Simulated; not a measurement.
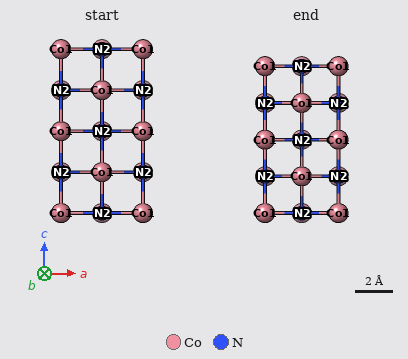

The structure of crystalline CoN (a generated structure, set up in Fm-3m) before (left) and after (right) a relaxation, at one scale.

A ball-and-stick model of the conventional cell (4 times the calculation's cell), repeated 1 × 1 × 2 with one cell outlined, seen along the b axis. Lengths and directions refer to the drawn axes.

Case: cell and atoms relaxed from a first guess.

Computed with DFT, PBE, PAW with the program's default frozen-core files, scalar-relativistic.

Input file:
```yaml
crystal:
  lattice:
    - [0.0, 2.2322827293, 2.2322827293]
    - [2.2322827293, 0.0, 2.2322827293]
    - [2.2322827293, 2.2322827293, 0.0]
  atoms:
    - { symbol: Co, position: [0.0, 0.0, 0.0], spin: 2.0 }
    - { symbol: "N", position: [0.5, 0.5, 0.5] }
magnetization:
  spin_polarized: true
kpoints:
  mp_grid: { grid: [14, 14, 14] }
scf:
  occupations: { method: fermi_dirac, width: 0.08 }
hamiltonian:
  xc: pbe
  pseudopotentials: { kind: paw }
output:
  forces: true
  stress: true
  write_density: true
  write_potential: true
  elf: true
  volumetric_format: npy
relax:
  f_tol: 0.005
  max_steps: 80
  cell: {}
```

Run as
```bash
dft run input.yaml --threads 1 --pin off --max-ram 3072MiB --backend cpu --events-out ev --progress --plain --runs-dir out
```

### Describe what moved and what it gained.

No atom moves by more than 0.005 Å relative to the cell. The volume changes by −28.0 %, with a = b = c 4.465 → 4.001 Å (−10.4 %). Near-neighbour distances that change, for instance: Co1–N2 2.232 → 2.001 Å. The space group stays Fm-3m (No. 225). After 6 accepted moves (8 points after the start) the energy has fallen by 523 meV per atom. All forces vanish by symmetry, so only the cell relaxes. The pressure goes from −38.23 to 0.01 GPa. The SCF was repeated twice at an unchanged geometry on a basis and grid sized afresh for the cell, which shifted the energy by 4.0 meV per atom at most. The program noted that the starting moments weren't kept.

The run behind this (2 atoms in its input) took 47 s on one thread (processor not recorded). The program was a development build.
